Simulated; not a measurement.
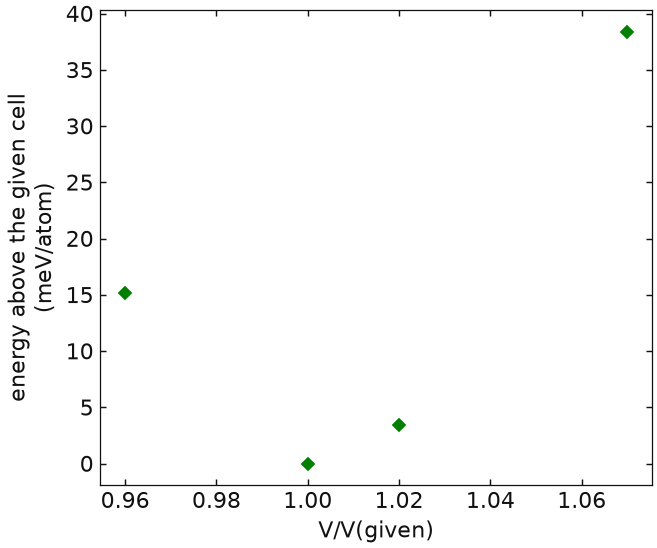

Plotted: energy above the given cell against V/V(given) for ZrO₂, space group Fm-3m (No. 225) (cell built by us, not taken from a database).

Starting cell:
```xyz
3
Lattice="0.0000 2.5446 2.5446 2.5446 0.0000 2.5446 2.5446 2.5446 0.0000" Properties=species:S:1:pos:R:3 pbc="T T T"
Zr    0.0000    0.0000    0.0000
O     1.2723    1.2723    1.2723
O     3.8170    3.8170    3.8170
```

Computed with an electronic-structure code: plane-wave density functional theory, PAW datasets, Gaussian smearing 0.05 eV: equation of state, the given cell scaled in volume with shape and atoms relaxed at each volume (as far as symmetry leaves them free); third-order Birch-Murnaghan fit. Level: r2SCAN, no spin polarisation.

```csv
setting,value
PAW set,soft_2
wave cutoff,500 eV
k mesh,8×8×8
symmetry use,detected
```

V(given) is 10.98 Å³/atom.

The points at V/V(given) 0.98 and 1.04 are left out of the plot. What values does the calculation give there?

```csv
V/V(given),energy above the given cell (meV/atom)
0.98,3.66
1.04,13.16
```

Run times: 6 of the runs behind this (r2SCAN single point; inputs of 3 atoms) took 0.77 to 5 s of wall time each (median 0.78 s), on 4 threads of Arm Neoverse V2. The hosts were shared, so the times are rough. The program was a development build.
